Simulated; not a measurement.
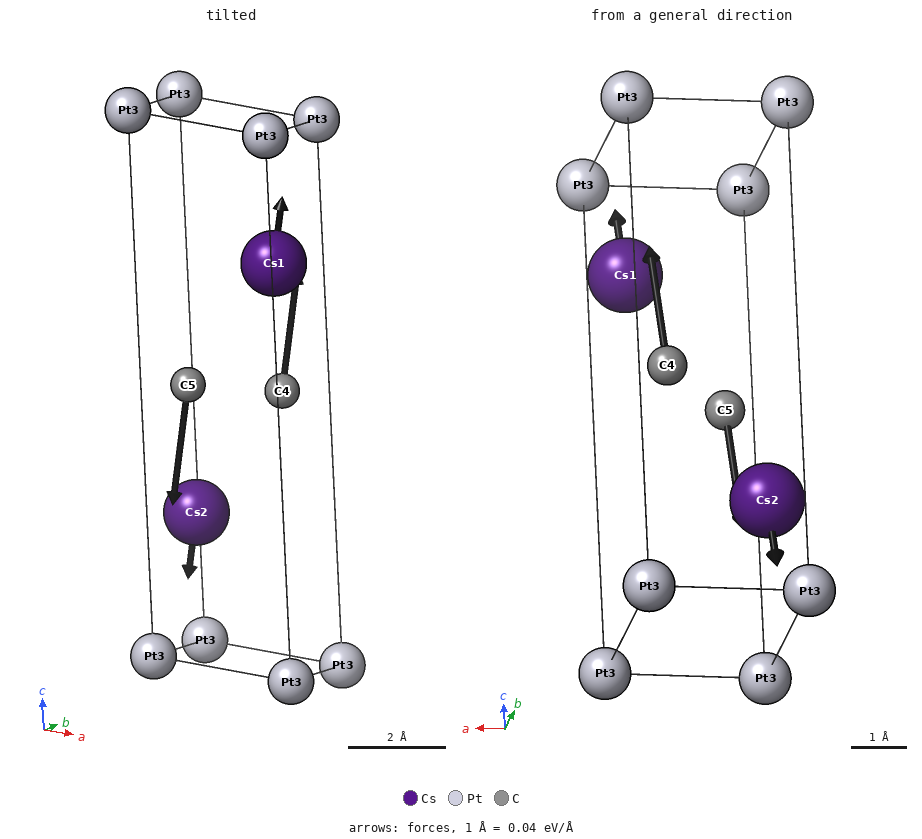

Figure: spheres-only view slightly off an axis and from a general direction. The frame is the cell (the run's own, in a reduced setting); atoms at its boundary are shown with their periodic copies. The arrows are the computed forces on the atoms.

System: Cs₂PtC₂. Calculation details: DFT, r2SCAN+rVV10, plane waves, PAW; wavefunction cutoff 500 eV, k-points about 0.24 Å⁻¹ apart, Fermi-Dirac smearing of 0.03 eV, no spin polarisation.

### Do the forces show a relaxed structure?

No. The atoms still feel forces of up to about 0.089 eV/Å, above a usual threshold of 0.01 to 0.03 eV/Å.

### Which atom is furthest from force balance?

C4 and C5, about 0.089 eV/Å.

The cell started as a structure type filled with these elements by a generator (whether the compound takes this form wasn't checked). Earlier steps of the study may have refined or changed the cell and positions. It went into a calculation with the program.

Timing: the r2SCAN+rVV10 single point behind this (5 atoms in its input) took 1.9 min (wall time) on 2 threads of Intel Xeon at 2.7 GHz, with a peak memory of 1.3 GiB. The host was shared, and the program was a development build.
